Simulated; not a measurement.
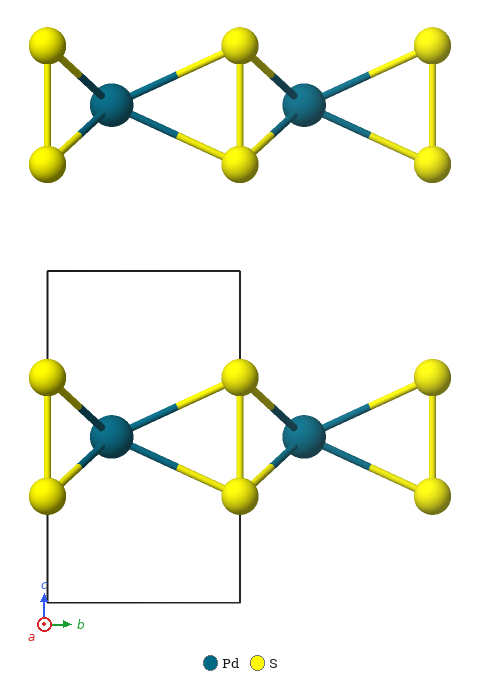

Projection along an edge of the hexagonal mesh, stacking direction c upwards. Every atom sits on one of the three columns of the mesh; call them A, B, C in the order in which they first turn up. The sequence starts with the first layer at or above the cell's origin.

The compound is PdS2, taken as coordinates from a relaxation with the program, DFT PBE, scalar-relativistic, plane waves, PAW; the starting structure was generated, so it need not be a known form of this composition.

### Give the sequence of layers in one repeat, with element and column.

S(A) – Pd(B) – S(A) (three layers in 5.83 Å).

### How are the S layers alone stacked?

S layers alone: AA, a sequence in which some neighbouring layers lie directly above each other.

### Which positions between or in the S layers do the other atoms fill?

Pd: one trigonal-prismatic site, counted in one hexagonal cell. One of the two gaps between S layers is empty, 3.74 Å wide.

### What short polytype symbol fits?

Polytype symbol 1H, the symbol of a layered MX2 polytype (number of slabs in the repeat and lattice).

Timing: the PBE cell relaxation behind this (3 atoms in its input) took 2.5 min on one thread of Arm Neoverse V2, with a peak memory of 0.46 GiB. Command: `dft run input.yaml --threads 1 --pin off --max-ram 2048MiB --backend cpu --events-out ev --progress --plain --runs-dir out`. The host was shared with other jobs. The program was a development build.
